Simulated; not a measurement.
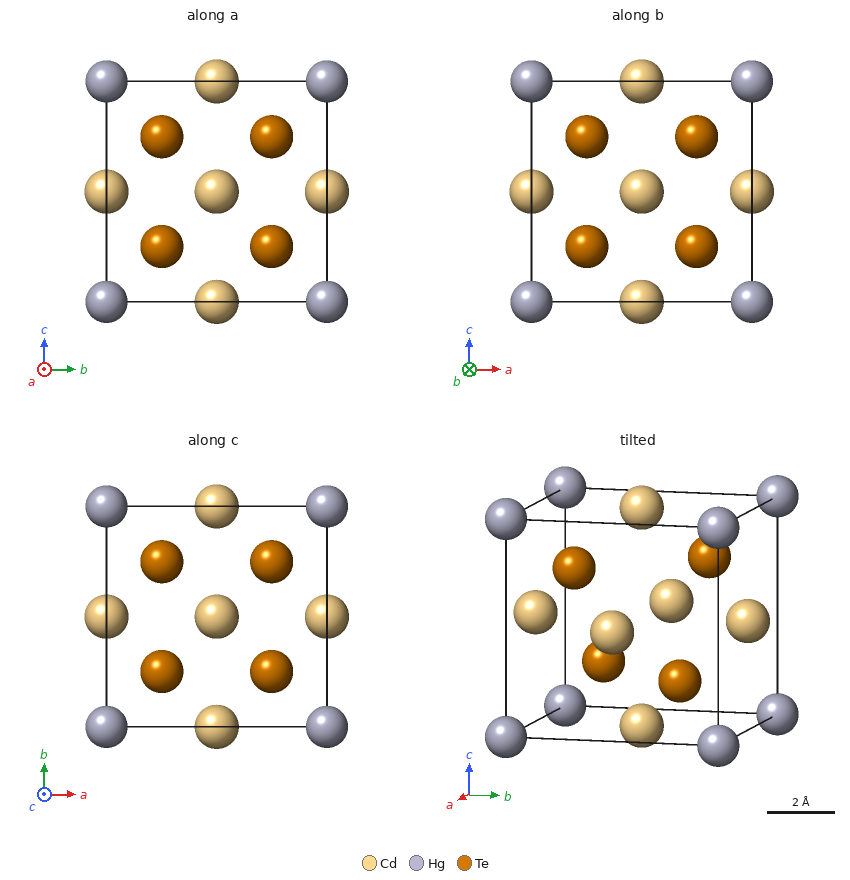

The figure gives a spheres-only picture of the atoms, viewed along the a axis, along the b axis, along the c axis and slightly off an axis. The conventional unit cell is outlined; an atom on or near a face, edge or corner is repeated at each equivalent position.

Lattice parameters: a = 6.6293 Å, b = 6.6293 Å, c = 6.6293 Å, α = 90.000°, β = 90.000°, γ = 90.000°.

> Reconstruct the structure as a CIF with its space group and independent sites, with free fractional coordinates to two decimals.

```cif
data_structure
_symmetry_space_group_name_H-M 'P -4 3 m'
_symmetry_Int_Tables_number 215
_cell_length_a 6.6293
_cell_length_b 6.6293
_cell_length_c 6.6293
_cell_angle_alpha 90.000
_cell_angle_beta 90.000
_cell_angle_gamma 90.000
_cell_volume 291.35
loop_
_atom_site_label
_atom_site_type_symbol
_atom_site_symmetry_multiplicity
_atom_site_Wyckoff_symbol
_atom_site_fract_x
_atom_site_fract_y
_atom_site_fract_z
_atom_site_occupancy
Cd1 Cd 3 c 0.00 0.50 0.50 1
Hg1 Hg 1 a 0.00 0.00 0.00 1
Te1 Te 4 e 0.75 0.75 0.25 1
```

Provenance: a structure type filled with these elements by a generator (whether the compound takes this form wasn't checked). Earlier steps of the study may have refined or changed the cell and positions. An electronic-structure calculation with the program was run on it.

Run time: the run behind this (8 atoms in its input, 3 SCF iterations) took 2.1 min of wall time on one thread of Arm Neoverse V2, with a peak memory of 0.69 GiB. Command: `dft run input.yaml --threads 1 --pin off --max-ram 2560MiB --backend cpu --events-out ev --progress --plain --runs-dir out`. The host was shared, and the program was a development build.
